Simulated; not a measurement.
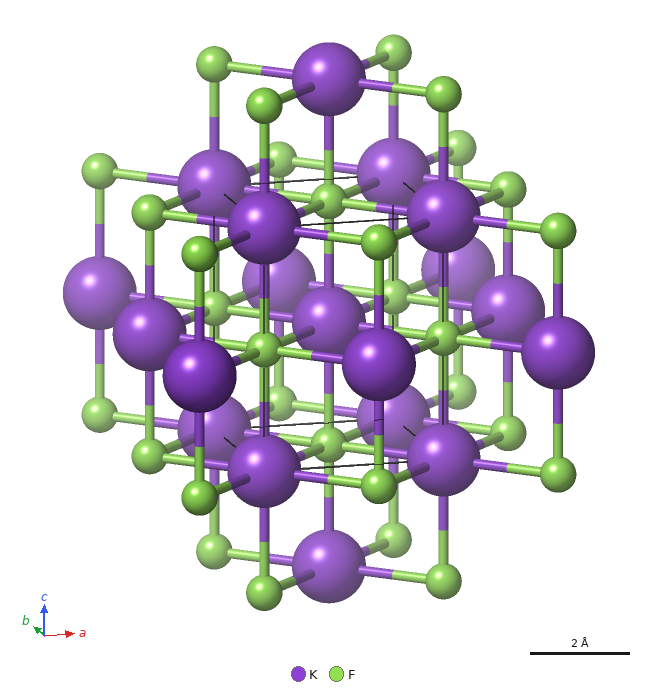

Ball-and-stick representation of a periodic structure, projected slightly off an axis. The conventional unit cell is drawn as a box. Neighbours across the faces are drawn wherever a bond reaches them.

KF, space group I4/mmm (No. 139), a = 3.760 Å, b = 3.760 Å, c = 5.058 Å, α = 90.00°, β = 90.00°, γ = 90.00°. Origin of the cell: a structure type filled with these elements by a generator (whether the compound takes this form wasn't checked). The cell was then strained or its atoms displaced on purpose. It was the input of a calculation with the program.

This one geometry was computed with an electronic-structure code (DFT, plane waves, PAW) at three levels of theory: PBE, HSE06 and r2SCAN. It was relaxed with r2SCAN and then strained.

Question: Which level gives the highest pressure at this volume, and what does that say about its equilibrium volume?

Answer: Highest: PBE (4.3 GPa), which points to the largest equilibrium volume. Lowest, with the smallest volume: r2SCAN (2.3 GPa). Levels within 0.5 GPa of each other can't be told apart.

Question: How does the band gap change with the level of theory?

Answer: PBE: a gap of 6.44 eV, direct; r2SCAN: a gap of 7.09 eV, direct; HSE06: a gap of 8.47 eV, direct.

Question: Collect the results in a table.

Answer:
| level | cutoff (eV) | k-mesh of the run's cell | gap (eV) | pressure (GPa) |
| --- | --- | --- | --- | --- |
| PBE | 420 | 8×8×8 | 6.44 | 4.3 |
| HSE06 | 420 | 6×6×6 | 8.47 | 3.3 |
| r2SCAN | 500 | 8×8×8 | 7.09 | 2.3 |

Gaps are taken on the k-mesh, the band path or extra points of each run.

Wall-clock times with 2 atoms in the input: PBE single point, 1.1 s; r2SCAN single point, 2.5 s; HSE06 single point, 23 s. They ran on 4 threads (processor not recorded). Launch command: `dft run input.yaml --threads 4 --pin off --max-ram 3686MiB --backend cpu --events-out ev --progress --plain --runs-dir out`. Each time covers all that its run computed. The program was a development build.
